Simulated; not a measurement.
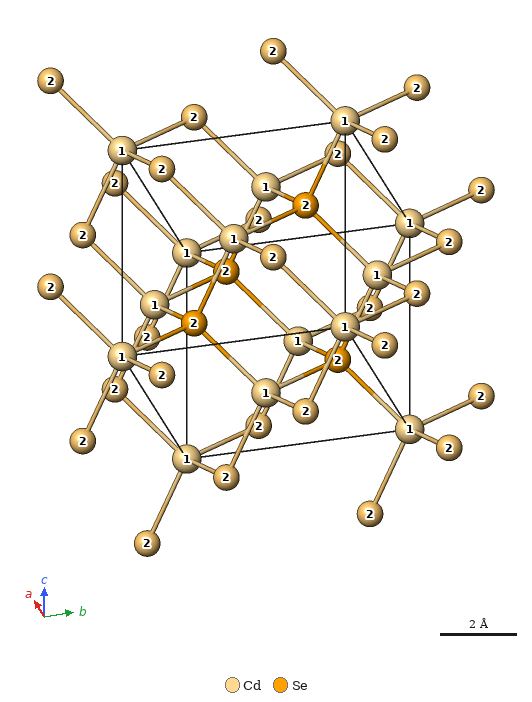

**Figure 1.** The structure as given in the input (ball-and-stick view of the cell 4 times as large as that of the calculation, set on its symmetry axes, seen at an oblique angle; neighbours outside the cell are drawn fainter; atoms are numbered from 1 in the order of the input). An atom can appear more than once, as a periodic image.

CdSe: band-structure calculation

- system: CdSe (F-43m, 2 atoms in the cell)
- method: DFT, PBE, plane waves, PAW, no spin polarisation

The structure was built on a prototype by a generator. The geometry comes from this level: r2SCAN (a point of a series of strains). Figures and captions count atoms from 1; the log counts them from 0 in places.

### Input
```yaml
crystal:
  lattice:
    - [0.0, 3.0677809654, 3.0677809654]
    - [3.0677809654, 0.0, 3.0677809654]
    - [3.0677809654, 3.0677809654, 0.0]
  atoms:
    - { symbol: Cd, position: [0.0, 0.0, 0.0] }
    - { symbol: Se, position: [0.25, 0.25, 0.25] }
kpoints:
  mp_grid: { grid: [8, 8, 8] }
  band_path:
    path:
      - [0.0, 0.0, 0.0]
      - [-0.5, -0.5, 0.0]
      - [-0.375, -0.375, 0.25]
      - [-0.375, 0.0, 0.375]
      - [0.0, 0.0, 0.5]
      - [-0.5, -0.25, 0.25]
    npoints: 1
hamiltonian:
  xc: pbe
scf:
  occupations: { method: fermi_dirac, width: 0.02 }
  n_extra_bands: 4
output:
  forces: true
  stress: true
  eigenvalues: true
  write_density: true
  write_potential: true
  elf: true
  volumetric_format: npy
```

Hardware: 2 threads of AMD EPYC (Zen 3), 1656 GiB of memory available, shared host.

Run as:
```bash
dft run input.yaml --threads 2 --pin off --max-ram 29491MiB --backend cpu --events-out ev --progress --plain --runs-dir out
```

### The program's output
```
scf.n_extra_bands = 4 over 18 filled bands (N_el = 36.0): the run solves 22 bands
Engine: dft, x86_64-unknown-linux-gnu
Pseudopotentials: kind: paw
Pseudopotential: Cd, paw, valence charge 20, recommended cutoff 420 eV (normal), Cd.paw
Pseudopotential: Se, paw, valence charge 16, recommended cutoff 420 eV (normal), Se.paw
Functional definition: PBE
  parameter kappa = 0.804
  parameter beta = 0.06672455060314922
  exchange = pbe_x(kappa = kappa, mu = beta*pi^2/3)
  correlation = pbe_c(beta = beta)
Crystal: 2 atoms, lattice volume = 57.743 Å³
Basis set: ecut = 420 eV, 1139 PW (Γ), exchange–correlation on 60×60×60 points (8 copies of the dense FFT grid, shifted against one another)
Bands: 22, of which v1, the nominal top of the filled ones, is band 18 counted from 1 (17 counted from 0)
Symmetry: 24 space group operations
Space group: F-43m (ITA 216), of the structure as read, at distance tolerance 3.9e-5 Å
k-points: 29 of 512 (time reversal used)
Non-local potential: Cd, projectors of the file, l = 0: 3, l = 1: 2, l = 2: 2, l = 3: 1
Non-local potential: Se, projectors of the file, l = 0: 2, l = 1: 2, l = 2: 3, l = 3: 1
PAW form: soft (Blöchl's): semilocal exchange-correlation on the pseudo side does not see the compensation charge
PAW one-centre angular grid: Cd, 590 points (default); XC on 64 Gauss nodes
PAW one-centre angular grid: Se, 590 points (default); XC on 64 Gauss nodes
Initial density: superposition of atomic densities (neutral atoms: chi_scale 0, normalization atom), corrected by the library's trained network
Initial wavefunctions: pseudopotential atomic-orbital guess
Functional: x = pbe(κ = 0.804, μ = 0.2195149727645171), c = pbe(β = 0.06672455060314922)
SCF iter   1: F=—  HF=-13724.788280 eV  |F-HF|=—  |Δ(HF+E_count)|=         —  Δρ=1.03e-3  dr2=1.31e-3  ethr=1.77e-3  ⟨swp⟩=6.0  Hψ=2763  notcnv=0
preconditioner: auto → none  [insulator: Δε(μ)=0.541 eV  Ē_g=12.041 eV  σ=0.020 eV  W_gap=1.00  n_scr=14 (ndim 8)  ℏωp=20.7 eV  f_vac=0.214  D(μ)=0.00/eV (n_scr^D=0)  ε∞_Penn≈4.0]
SCF iter   2: F=—  HF=-13724.788728 eV  |F-HF|=—  |Δ(HF+E_count)|=   4.48e-4  Δρ=3.81e-4  dr2=6.92e-5  ethr=3.64e-6  ⟨swp⟩=2.0  Hψ=1247  notcnv=0
SCF iter   3: F=—  HF=-13724.788760 eV  |F-HF|=—  |Δ(HF+E_count)|=   3.24e-5  Δρ=1.59e-4  dr2=1.44e-5  ethr=1.92e-7  ⟨swp⟩=2.0  Hψ=1111  notcnv=0
SCF iter   4: F=—  HF=-13724.788784 eV  |F-HF|=—  |Δ(HF+E_count)|=   2.41e-5  Δρ=7.52e-5  dr2=3.82e-6  ethr=4.00e-8  ⟨swp⟩=2.0  Hψ=879  notcnv=0
SCF iter   5: F=—  HF=-13724.788793 eV  |F-HF|=—  |Δ(HF+E_count)|=   8.44e-6  Δρ=2.06e-5  dr2=2.45e-7  ethr=1.06e-8  ⟨swp⟩=2.0  Hψ=899  notcnv=0
SCF iter   6: F=-13724.788793 eV  HF=-13724.788793 eV  |F-HF|=1.62e-8  |Δ(HF+E_count)|=   6.19e-7  Δρ=3.84e-6  dr2=8.00e-9  ethr=2.78e-10  ⟨swp⟩=9.5  Hψ=4310  notcnv=0
SCF 1 converged in 6 iterations: F = -13724.788793 eV  dr2 = 8.00e-9
  greatest PAW one-centre occupation: 1.000 electrons in one spin orbital (limit 2), on the Cd atom at site 0 (counted from 0), in its partial waves of l = 0
```

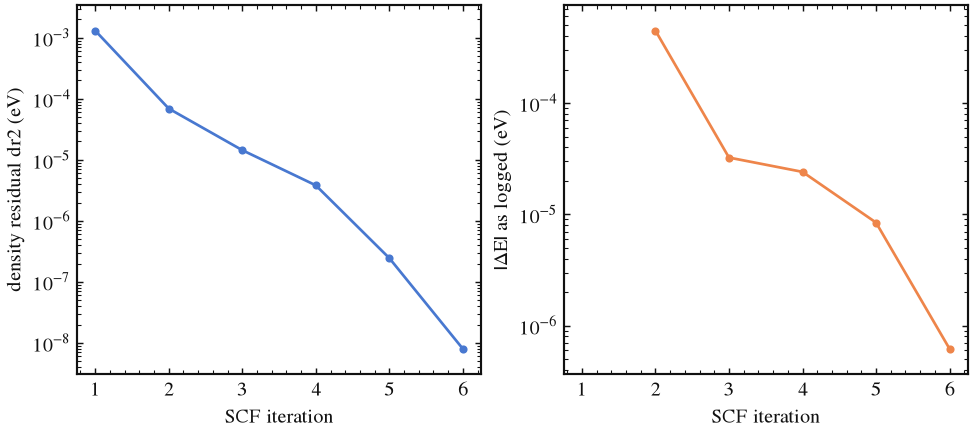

**Figure 2.** Convergence of the self-consistent field: density residual dr2 and size of the energy change against the SCF iteration. The residual falls at every step.

```
NSCF: frozen V_eff on 6 k-points
SCF converged after 6 iterations
Free energy (F): -13724.788793 eV
Harris-Foulkes:  -13724.788793 eV  (|F-HF|=1.62e-8)
Internal energy: -13724.788793 eV  (E = F + TS)
E sigma→0 (E₀):  -13724.788793 eV
Fermi energy:    7.393814 eV
--- Per-component energies (eV) ---
  E_band       = -901.169770
  E_kinetic    = 623.422385
  E_local      = -6436.123183  (includes V_loc(G=0)·N_el)
  E_nonlocal   = -562.258265
  E_hartree    = 3057.417957
  E_xc         = -280.875135
  E_vxc        = -319.696023  (∫ρ·V_xc dr)
  E_paw        = -5994.734505  (= ΣΔE_a)
  E_vpaw       = -321.348207  (= ΣTr[D̂ρ^β])
  E_aug_tail   = -0.000609  (compensation charges beyond the density's cutoff)
  E_ewald      = -4131.637438
  E_smearing   = -0.000000  (= −TS)
  E_closure    = -0.000000  (closes the sum)
  Σ components = -13724.788793   (vs F -13724.788793, Δ=0.00e0)
--- Forces (eV/Å), atoms counted from 1 ---
  atom   1  Cd     0.00000000    -0.00000000     0.00000000
  atom   2  Se    -0.00000000     0.00000000    -0.00000000
  max |Σ_I F_I| component: 7.40e-17 eV/Å
--- Stress (GPa, compression-positive) ---
        1.409440       0.000000      -0.000000
        0.000000       1.409440       0.000000
       -0.000000       0.000000       1.409440
  P = ⅓ Tr σ = 1.4094 GPa (14.094 kbar)
--- Band table (eV; the first three rows and the last of 29) ---
  k-point 0: bands = ["-94.4718", "-55.5408", "-55.5408", "-55.5408", "-39.4959", "-39.4959", "-39.4959", "-39.4927", "-39.4927", "-5.3434", "-0.7378", "-0.7378", "-0.7378", "-0.3904", "-0.3904", "7.1050", "7.1050", "7.1050", "7.6603", "13.0469", "13.0469", "13.0469"]
  k-point 1: bands = ["-94.4718", "-55.5408", "-55.5408", "-55.5408", "-39.4959", "-39.4959", "-39.4959", "-39.4927", "-39.4927", "-5.2927", "-0.7219", "-0.7219", "-0.6913", "-0.3912", "-0.3912", "5.9172", "6.9864", "6.9864", "8.6550", "12.8250", "13.2423", "13.2423"]
  k-point 2: bands = ["-94.4718", "-55.5409", "-55.5408", "-55.5408", "-39.4959", "-39.4958", "-39.4958", "-39.4927", "-39.4927", "-5.1692", "-0.6869", "-0.6869", "-0.5354", "-0.3884", "-0.3884", "4.5108", "6.7237", "6.7237", "9.3558", "13.0216", "13.5508", "13.5508"]
  k-point 28: bands = ["-94.4718", "-55.5410", "-55.5410", "-55.5409", "-39.4959", "-39.4959", "-39.4958", "-39.4927", "-39.4927", "-4.8825", "-0.5630", "-0.5596", "-0.4219", "-0.3856", "0.0600", "3.2474", "4.9732", "5.0091", "12.0278", "12.3245", "13.5297", "14.7087"]
```

### File bands.tsv
```
# k_distance	band_0	band_1	band_2	band_3	band_4	band_5	band_6	band_7	band_8	band_9	band_10	band_11	band_12	band_13	band_14	band_15	band_16	band_17	band_18	band_19	band_20	band_21
# fermi_ev = 7.393814
# lock_threshold_ev = 1e-6
# [0, 0, 0] at k_distance = 0.000000
# [-0.5, -0.5, 0] at k_distance = 1.024060
# [-0.375, -0.375, 0.25] at k_distance = 1.386120
# [-0.375, 0, 0.375] at k_distance = 2.013227
# [0, 0, 0.5] at k_distance = 2.640333
# [-0.5, -0.25, 0.25] at k_distance = 3.364453
# levels_relative_to = fermi_ev
# free_energy_ev = -13724.788793
# largest_residual_norms_ev = 1.394e-3 5.786e-4 5.834e-4 6.553e-4 2.999e-4 1.343e-4 1.606e-4 1.338e-4 1.594e-4 2.225e-4 1.293e-4 1.777e-4 1.534e-4 1.024e-4 1.864e-4 4.363e-4 1.050e-3 1.167e-3 4.119e-4 7.286e-4 1.946e-3 1.829e-3
0.000000	-101.865635	-62.934616	-62.934616	-62.934616	-46.889668	-46.889668	-46.889668	-46.886558	-46.886558	-12.737170	-8.131650	-8.131650	-8.131650	-7.784245	-7.784245	-0.288799	-0.288799	-0.288799	0.266531	5.653098	5.653098	5.653098
1.024060	-101.865626	-62.934876	-62.934724	-62.934724	-46.889801	-46.889624	-46.889624	-46.886566	-46.886498	-12.275483	-7.949061	-7.889406	-7.889406	-7.730127	-7.447585	-4.245017	-2.050671	-2.050671	2.906861	3.452383	8.678191	9.773456
1.386120	-101.865627	-62.934835	-62.934771	-62.934705	-46.889758	-46.889659	-46.889631	-46.886552	-46.886510	-12.285517	-7.979875	-7.927589	-7.845664	-7.757008	-7.368640	-4.177861	-2.692320	-1.730984	3.430481	4.809575	7.904588	8.235254
2.013227	-101.865627	-62.934835	-62.934771	-62.934705	-46.889758	-46.889659	-46.889631	-46.886552	-46.886510	-12.285517	-7.979875	-7.927589	-7.845664	-7.757008	-7.368640	-4.177861	-2.692320	-1.730984	3.430481	4.809575	7.904588	8.235254
2.640333	-101.865629	-62.934884	-62.934674	-62.934674	-46.889744	-46.889649	-46.889649	-46.886538	-46.886538	-12.386115	-8.044023	-8.044023	-7.762448	-7.762448	-7.509239	-4.519053	-1.000217	-1.000217	2.075295	6.158666	6.158666	7.040261
3.364453	-101.865626	-62.934808	-62.934776	-62.934720	-46.889733	-46.889690	-46.889623	-46.886547	-46.886514	-12.276288	-7.956821	-7.953444	-7.815718	-7.779374	-7.333829	-4.146427	-2.420574	-2.384704	4.634009	4.930693	6.135858	7.314860
```

### File rho_z.tsv
```
# z_ang	rho[e/angstrom^3]
# format = dft-planar-average/11
# lattice	0.000000000	3.067780965	3.067780965
# lattice	3.067780965	0.000000000	3.067780965
# lattice	3.067780965	3.067780965	0.000000000
# sites	2
# site	48	0.000000000	0.000000000	0.000000000
# site	34	1.533890483	1.533890483	1.533890483
0.000000	1.381159e0
0.144617	1.347582e0
0.289233	1.215322e0
0.433850	1.060192e0
0.578466	9.734219e-1
0.723083	1.018492e0
0.867699	1.171328e0
1.012316	1.297972e0
1.156933	1.251252e0
1.301549	1.015625e0
1.446166	7.115617e-1
1.590782	4.607991e-1
1.735399	3.003884e-1
1.880016	2.092715e-1
2.024632	1.576892e-1
2.169249	1.252720e-1
2.313865	1.015773e-1
2.458482	8.384224e-2
2.603098	7.219994e-2
2.747715	6.621166e-2
2.892332	6.630514e-2
3.036948	7.446282e-2
3.181565	9.472711e-2
3.326181	1.369248e-1
3.470798	2.178823e-1
3.615415	3.562763e-1
3.760031	5.605194e-1
3.904648	8.149572e-1
4.049264	1.076370e0
4.193881	1.283824e0
```

### File v_z.tsv
```
# z_ang	v_es[eV]	v_tot[eV]
# format = dft-planar-average/11
# xc	pbe
# density_cutoff_ev	1680
# datasets	Cd=:simpson_from_first_knot:soft	Se=:simpson_from_first_knot:soft
# lattice	0.000000000	3.067780965	3.067780965
# lattice	3.067780965	0.000000000	3.067780965
# lattice	3.067780965	3.067780965	0.000000000
# sites	2
# site	48	0.000000000	0.000000000	0.000000000
# site	34	1.533890483	1.533890483	1.533890483
0.000000	3.033903e0	-8.136873e0
0.144617	2.301186e0	-9.156618e0
0.289233	1.856960e0	-9.730404e0
0.433850	1.810041e0	-9.796272e0
0.578466	2.107224e0	-9.438033e0
0.723083	2.649962e0	-8.755495e0
0.867699	3.365674e0	-7.807006e0
1.012316	4.181807e0	-6.656574e0
1.156933	4.991551e0	-5.438588e0
1.301549	5.680975e0	-4.284834e0
1.446166	6.227400e0	-3.228272e0
1.590782	6.730396e0	-2.189212e0
1.735399	7.296824e0	-1.075376e0
1.880016	8.018871e0	1.753913e-1
2.024632	8.920282e0	1.584689e0
2.169249	9.849816e0	3.005485e0
2.313865	1.055143e1	4.141721e0
2.458482	1.091611e1	4.878437e0
2.603098	1.103255e1	5.265456e0
2.747715	1.096467e1	5.304085e0
2.892332	1.072842e1	5.084999e0
3.036948	1.029837e1	4.579754e0
3.181565	9.623143e0	3.579737e0
3.326181	8.755623e0	2.147287e0
3.470798	7.820868e0	5.282390e-1
3.615415	6.914690e0	-1.126116e0
3.760031	6.073181e0	-2.719630e0
3.904648	5.291095e0	-4.219214e0
4.049264	4.555705e0	-5.616887e0
4.193881	3.823639e0	-6.910212e0
```

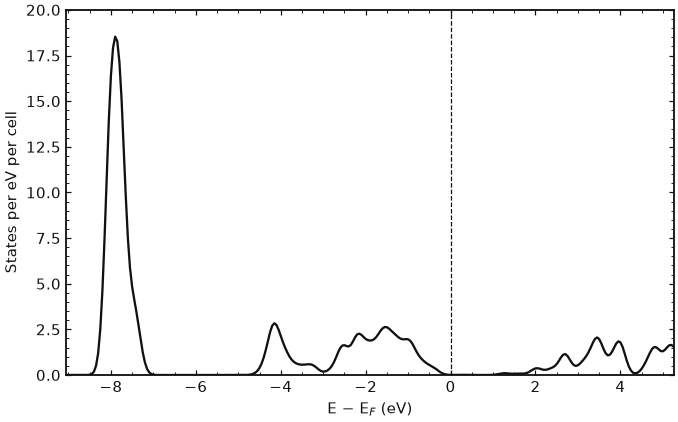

**Figure 3.** Density of states (the curve is built from the levels of the k mesh with Gaussians 0.3 eV wide, which also blur the band edges), with energies from the Fermi level. Small ripples come from the finite k-point mesh.

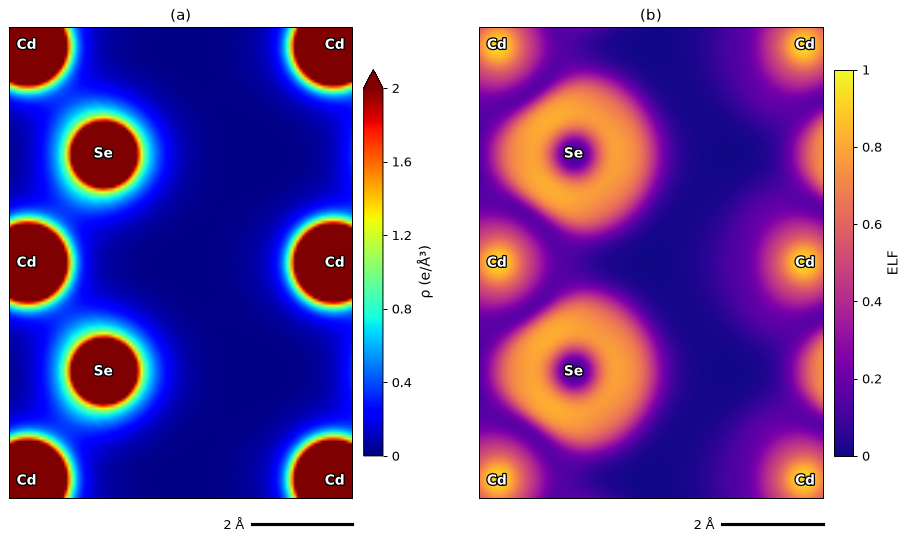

**Figure 4.** (a) valence electron density; (b) ELF on the (011) plane of the conventional cell. Cd–Se (2.66 Å): ρ is about 0.37 e/Å³ halfway; the ELF is about 0.40 at the midpoint. Away from the nuclei the density in this plane falls to 0.008 e/Å³ at its lowest. The strong features right at Cd lie inside the PAW spheres (semicore, d or f shells) and say nothing about bonding. Core electrons are frozen (PAW), so the fields are smoothed inside the atomic spheres.

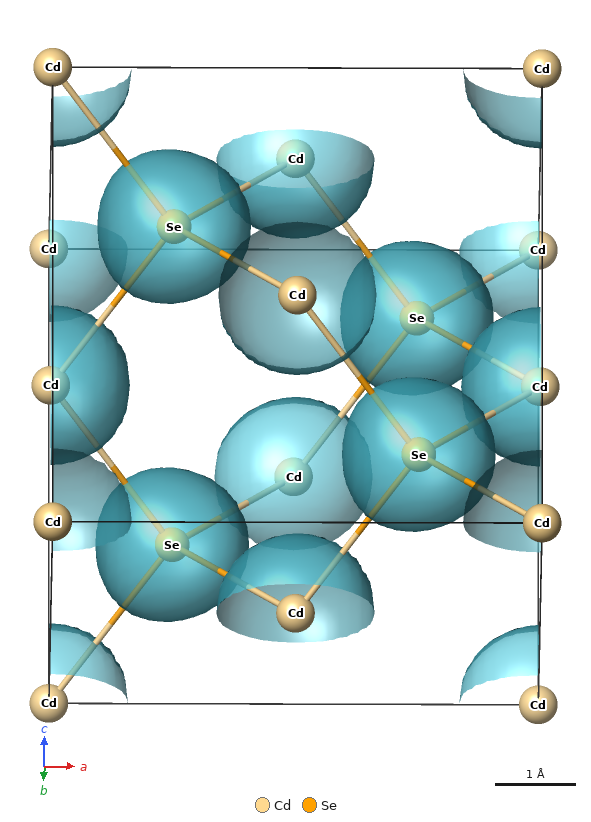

**Figure 5.** Isosurface of the valence pseudo-density at 0.6 e/Å³ (cyan), seen at an oblique angle. Sticks mark near contacts. The outline is the cell set on symmetry axes. At this value the density breaks into separate islands; it holds about 80 % of the electrons treated as valence (semicore included). It is pinched off along the Cd–Se (2.66 Å) contacts. On the grid the lowest density along these lines, outside the cores, is 0.36 e/Å³ (Cd–Se, 2.66 Å).

### Key numbers

| quantity | value |
| --- | --- |
| outcome | converged |
| space group (tolerance 0.01 Å) | F-43m (216) |
| electrons treated | 36 |
| free energy | −13724.7888 eV |
| Fermi energy | 7.394 eV |
| band gap | 0.56 eV |
| pressure | 1.41 GPa |
| largest force (length of the vector) | under 0.001 eV/Å |
| wall time | 1.7 s (CPU time 3 s) |
| peak memory | 0.5 GiB |
